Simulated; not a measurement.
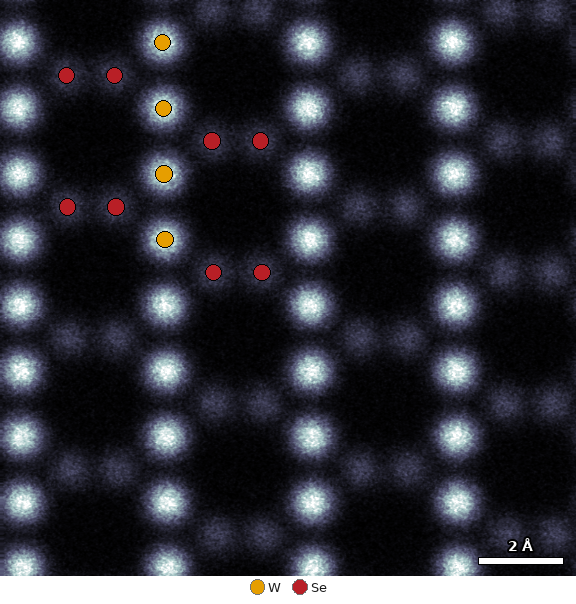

HAADF-like image of WSe (P6_3/mmc, No. 194) along [101]. The image is simulated as a sum over atoms of Z^1.7, blurred by a 0.76 Å probe (no channelling). Shot noise and a slight drift were added. Model: the geometry relaxed with DFT PBE, scalar-relativistic, plane waves, PAW; the starting structure was generated, so it need not be a known form of this composition.

Coloured dots in one corner mark the columns of the model.

### What can be read from this image?

The columns repeat on a centred rectangular net of 3.19 × 7.05 Å (plane group c2mm). The brightest columns hold 1 W per repeat; in falling brightness follow 1 Se (about 25 %). Brightness is counted from the darkest point of the image. The shortest distance between visible columns is 1.18 Å in projection (between Se columns). Along the beam the structure repeats every 6.56 Å (by the cell; the image doesn't show it).

```csv
column,atoms along the beam per repeat,peak brightness
W,1 W,100 %
Se,1 Se,25 %
```

Cost: the PBE cell relaxation behind this (4 atoms in its input) took 2.5 min on one thread of Intel Xeon at 2.5 GHz (Skylake/Cascade Lake), with a peak memory of 0.54 GiB. The host was shared, and the program was a development build.
